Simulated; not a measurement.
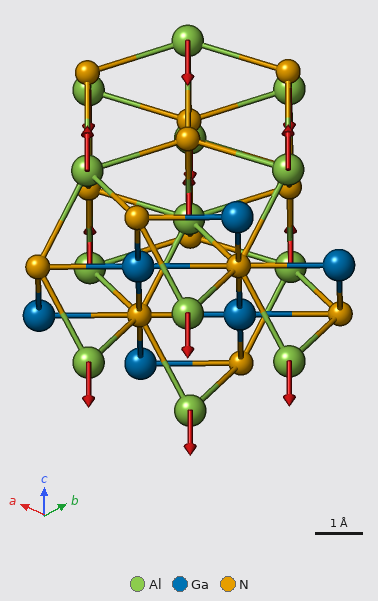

This is a relaxation of solid Al2GaN3 (built on the Hf2CuSb3-115 type type). The starting structure is drawn; red arrows show the displacements (the part carried along by the change of the cell is left out), at their true length.

The picture is a ball-and-stick view of the atoms within 4.2 Å of the atom that moves most (axes of the cell of the calculation), seen from a free direction.

All numbers below come from an electronic-structure code, DFT, PBEsol, plane waves, PAW.

Input
```yaml
crystal:
  lattice:
    - [3.08531501, 0.0, 0.0]
    - [0.0, 3.08531501, 0.0]
    - [0.0, 0.0, 6.7681691]
  atoms:
    - { symbol: Al, position: [0.0, 0.5, 0.737232] }
    - { symbol: Al, position: [0.5, 0.0, 0.262768] }
    - { symbol: Ga, position: [0.0, 0.0, 0.0] }
    - { symbol: "N", position: [0.5, 0.5, 0.0] }
    - { symbol: "N", position: [0.0, 0.5, 0.3774] }
    - { symbol: "N", position: [0.5, 0.0, 0.6226] }
kpoints:
  mp_grid: { grid: [8, 8, 4] }
hamiltonian:
  xc: pbesol
scf:
  occupations: { method: fermi_dirac, width: 0.03 }
relax:
  f_tol: 0.01
  cell: {}
  max_steps: 120
```

Run as
```bash
dft run input.yaml --threads 2 --pin off --max-ram 2211MiB --backend cpu --events-out ev --progress --plain --runs-dir out
```

### Which element moves most?

Aluminium: up to 1.13 Å, against 0.03 Å for nitrogen.

### What did the optimiser do to the structure, and how much energy did it gain?

The largest moves relative to the cell, 1.13 Å, are those of Al1 and Al2. Al2 goes along +c. Largest moves by element: Al 1.13 Å, N 0.03 Å. Ga stays in place. Cell: a = b 3.085 → 2.767 Å (−10.3 %), c 6.768 → 8.996 Å (+32.9 %). Volume +6.9 %. Among the contacts that change: Al1–N4 2.354 → 3.758 Å, Al1–Ga3 2.354 → 3.758 Å, Al1–N6 2.315 → 1.958 Å, Al1–N5 2.435 → 2.080 Å. Near contacts open: Al1–N4 (2.35 → 3.76 Å), Al2–N4 (2.35 → 3.76 Å). Bond angles that change, for instance: N6–Al1–N6 140.8° → 175.7°, Al1–N6–Al1 140.8° → 175.7°, N6–Al1–N6 83.6° → 89.9°. The space group stays P-4m2 (No. 115). The energy falls by 7.960 eV per cell of the calculation in 16 accepted moves (20 points after the start). The largest force component goes from 6.4 to 0.0029 eV/Å. Pressure: −10.19 GPa at the start and 0.01 GPa at the end. The SCF was repeated 4 times at an unchanged geometry on a basis and grid sized afresh for the cell, which shifted the energy by 0.127 eV per cell of the calculation at most. Cost: 67 s on 2 threads of Arm Neoverse V2 (shared host), peak memory 0.4 GiB.
